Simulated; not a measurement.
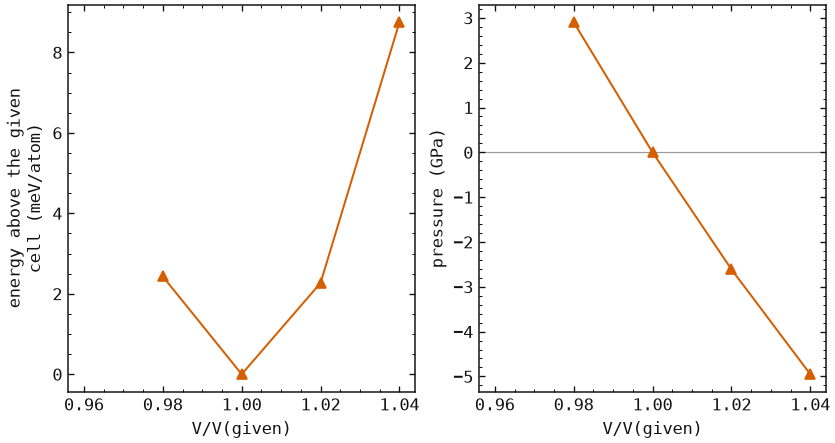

The plot gives the computed energy above the given cell and pressure against V/V(given) for YbN, space group P-6m2 (No. 187) (cell built by us, not taken from a database).

Cell as given: a = 3.260 Å, b = 3.260 Å, c = 2.966 Å, α = 90.00°, β = 90.00°, γ = 120.00°; 2 atoms.

Method: plane-wave density functional theory, PAW datasets, Gaussian smearing 0.05 eV: equation of state, the given cell scaled in volume with shape and atoms relaxed at each volume (as far as symmetry leaves them free); third-order Birch-Murnaghan fit. Level: PBEsol, collinear spin. The state reached is ferromagnetic.

PAW set soft_2; wave cutoff 420 eV; k mesh 12×12×10; symmetry use detected.

V(given) is 13.65 Å³/atom.

The point at V/V(given) 0.96 is left out of the plot. What does the calculation give there?

```
V/V(given)  energy above the given cell (meV/atom)  pressure (GPa)
      0.96                                   10.08             6.1
```

Caveats: not tested for a lower state.

Timing: 5 of the runs behind this (inputs of 2 atoms) took 25 to 38 s of wall time each (median 35 s), on 4 threads (processor not recorded). The program was a development build.
